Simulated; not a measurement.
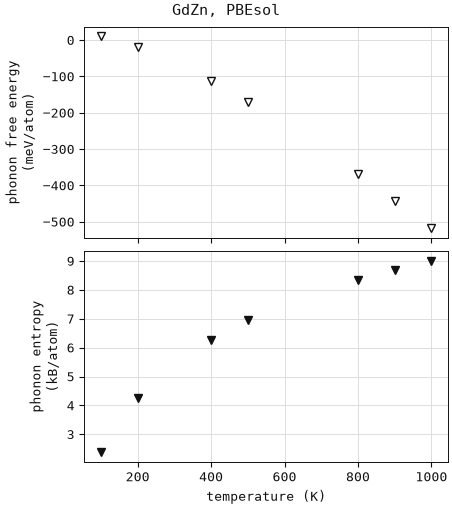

The picture above shows the phonon free energy and phonon entropy against temperature for GdZn, space group Pm-3m (No. 221) (cell built by us, not taken from a database).

Cell as given: a = 3.536 Å, b = 3.536 Å, c = 3.536 Å, α = 90.00°, β = 90.00°, γ = 90.00°; 2 atoms.

Calculation: plane-wave density functional theory, PAW datasets, Gaussian smearing 0.15 eV: harmonic lattice thermodynamics at fixed volume from displacements in the supercell given; kB is Boltzmann's constant. Level: PBEsol, collinear spin. The state reached is ferromagnetic.

PAW set soft_2; wave cutoff 420 eV; symmetry use detected; k mesh of unit cell 10×10×10; supercell (2, 2, 2).

The points at temperature 300 K, 600 K and 700 K are left out of the plot. What values does the calculation give there?

| temperature (K) | phonon free energy (meV/atom) | phonon entropy (kB/atom) |
| --- | --- | --- |
| 300 | −61 | 5.431 |
| 600 | −231 | 7.486 |
| 700 | −298 | 7.946 |

Caveats: a metal or a gap under 0.1 eV, low and unstable modes depend on mesh and smearing.

The PBEsol phonon run behind this took 3.1 min of wall time on 4 threads of Arm Neoverse V2, with a peak memory of 2.9 GiB. The command was `dft run input.yaml --threads 4 --pin off --max-ram 8192MiB --backend cpu --events-out ev --progress --plain --runs-dir out`. The host was shared with other jobs. The program was a development build.
